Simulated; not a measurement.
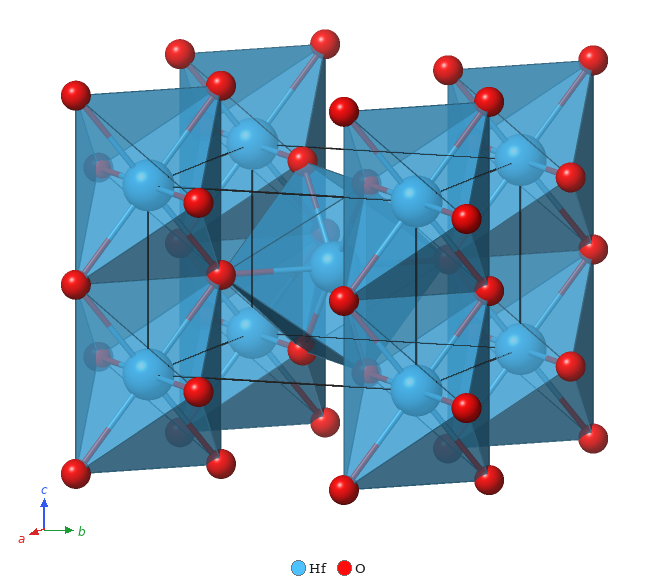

The structure above is drawn in polyhedral style and viewed slightly off an axis. The edges of the conventional unit cell are marked. Some neighbours outside the box are added.

HfO2, rutile, space group P4_2/mnm (No. 136), a = 4.838 Å, b = 4.838 Å, c = 3.220 Å, α = 90.00°, β = 90.00°, γ = 90.00°. The structure comes from a structure type filled with these elements by a generator (whether the compound takes this form wasn't checked). Earlier steps of the study may have refined or changed the cell and positions. An electronic-structure calculation with the program was run on it.

This one geometry was computed with an electronic-structure code (DFT, plane waves, PAW) at six levels of theory: HSE06, PBE with spin-orbit coupling, dielectric-dependent PBE0 (fraction 1/eps_inf of PBE), PBE, LDA and r2SCAN. It was relaxed beforehand with r2SCAN.

> Which level gives the highest pressure at this volume, and what does that say about its equilibrium volume?

Highest: PBE with spin-orbit coupling (4.7 GPa) and PBE (5.0 GPa), which points to the largest equilibrium volume. Lowest, with the smallest volume: LDA (-7.1 GPa). Levels within 0.5 GPa of each other can't be told apart.

> How does the band gap change with the level of theory?

LDA: a gap of 3.77 eV, direct; PBE with spin-orbit coupling: a gap of 3.97 eV, direct; PBE: a gap of 3.98 eV, direct; r2SCAN: a gap of 4.53 eV, direct; HSE06: a gap of 5.63 eV, direct; dielectric-dependent PBE0 (fraction 1/eps_inf of PBE): a gap of 6.03 eV, direct.

> Collect the results in a table.

| level | cutoff (eV) | k-mesh of the run's cell | gap (eV) | pressure (GPa) |
| --- | --- | --- | --- | --- |
| HSE06 | 420 | 4×4×4 | 5.63 | 0.3 |
| PBE with spin-orbit coupling | 420 | 6×6×8 | 3.97 | 4.7 |
| dielectric-dependent PBE0 (fraction 1/eps_inf of PBE) | 420 | 4×4×4 | 6.03 | 1.0 |
| PBE | 420 | 6×6×8 | 3.98 | 5.0 |
| LDA | 420 | 6×6×8 | 3.77 | -7.1 |
| r2SCAN | 500 | 6×6×8 | 4.53 | 0.0 |

Gaps are taken on the k-mesh, the band path or extra points of each run.

Run times: 6 timed runs behind this (inputs of 6 atoms) needed 4.5 s to 1.8 min of wall time each (median 20 s), on 2 threads of AMD EPYC 7R13 (Zen 3), plus one NVIDIA H100 GPU for 3 of the runs. Of these: LDA single point, 4.5 s on 2 threads; PBE band structure, 5.3 s on 2 threads; r2SCAN single point, 7.6 s on 2 threads; HSE06 single point, 61 s on one NVIDIA H100 GPU, with 2 threads. This isn't a like-for-like benchmark. The hosts were shared, so the times are rough. The program was a development build.
